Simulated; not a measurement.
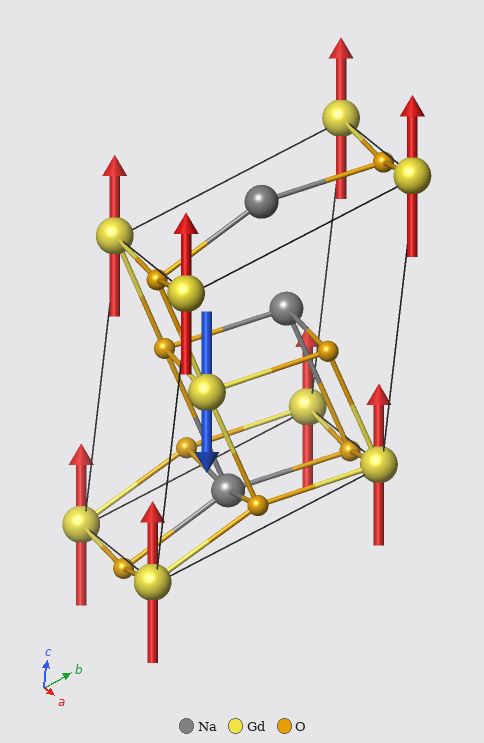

Ball-and-stick representation of a periodic structure, projected slightly off an axis. The edges of the simulation cell are marked. Arrows are the site magnetic moments above 0.25 μB (those induced on non-metal atoms are left out); longer means larger, and red and blue are up and down (without spin-orbit coupling the axis itself is arbitrary).

This is the lowest state found for NaGdO2. Method used: DFT, PAW plane waves, PBE. It ran with a 420 eV plane-wave basis, k-grid 4×4×4, Fermi-Dirac smearing of 0.1 eV, collinear spins.

### Name the magnetic order and give the moments.

Antiferromagnetic (within this cell). Site moments: 1 Gd +6.8 μB and 1 Gd −6.8 μB. The net spin moment of the whole cell is 0.0 μB.

Origin of the cell: a known structure type with the cell strained and the atoms shaken on purpose. The atoms were relaxed in a fixed cell with DFT, PAW plane waves, PBE.

Timing: the run behind this (8 atoms in its input) took 3.2 min (wall time) on 2 threads of Arm Neoverse V1, with a peak memory of 0.63 GiB. The host was shared with other jobs. The program was a development build.
